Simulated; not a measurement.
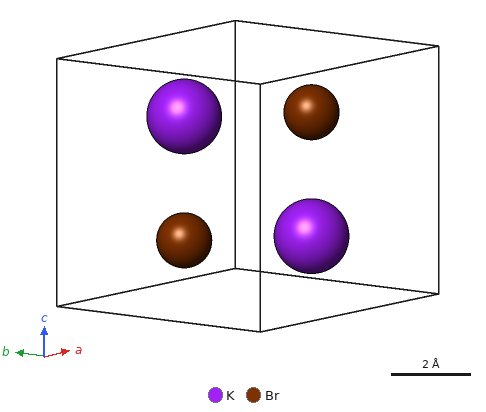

The image is a spheres-only drawing of a crystal, viewed from a general direction. The conventional unit cell is drawn as a box.

KBr, space group P6_3/mmc (No. 194), a = 5.62 Å, b = 5.62 Å, c = 6.55 Å, α = 90.00°, β = 90.00°, γ = 120.00°.

Electronic-structure method: G0W0 on r2SCAN, plane waves, PAW. Parameters: a kinetic-energy cutoff of 500 eV, Brillouin-zone sampling on a 6×6×2 mesh, no spin polarisation.

**How large a gap does the method give, if there is one?**

An insulator with a GW gap of 7.21 eV on the k-mesh; by the Kohn–Sham levels that the GW step starts from, with a gap of 4.76 eV, direct.

Its origin is a structure type filled with these elements by a generator (whether the compound takes this form wasn't checked). Earlier steps of the study, as a rule a relaxation of our own, may have changed the cell and positions, so they can lie some per cent off the listed ones. An electronic-structure calculation with the program was run on it.

Cost: the run behind this (4 atoms in its input) took 60 s on one NVIDIA H100 GPU, with 2 threads of AMD EPYC 7R13 (Zen 3). The host was shared, and the program was a development build.
